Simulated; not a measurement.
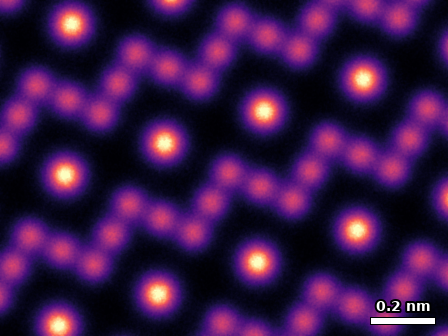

iDPC-like image of SrPd5 (Cmmm, No. 65) along [101]. Simulated as the projected potential of neutral atoms (B = 0.5 Å²) blurred by a 0.62 Å probe, the thin-sample limit of integrated differential phase contrast. Shot noise was added. Structure used: the end point of a relaxation with the program, DFT, PAW plane waves, lda; the starting structure was generated, so it need not be a known form of this composition.

**Describe what the image shows.**

The columns repeat on a centred rectangular net of 3.36 × 9.12 Å (plane group c2mm). The brightest columns hold 1 Pd + 1 Sr per repeat; in falling brightness follow 1 Pd (about 55 %). Brightness is counted from the darkest point of the image. The shortest distance between visible columns is 1.14 Å in projection (between Pd columns). Along the beam the structure repeats every 6.86 Å (by the cell; the image doesn't show it).

```json
{"column": "Pd + Sr", "atoms along the beam per repeat": "1 Pd, 1 Sr", "peak brightness": "100 %"}
{"column": "Pd", "atoms along the beam per repeat": "1 Pd", "peak brightness": "55 %"}
```

The run behind this (6 atoms in its input) needed 26 min of wall time on 2 threads of Arm Neoverse N1, with a peak memory of 1.4 GiB. Command: `dft run input.yaml --threads 2 --pin off --max-ram 4096MiB --backend cpu --events-out ev --progress --plain --runs-dir out`. The host was shared, so the time is rough. The program was a development build.
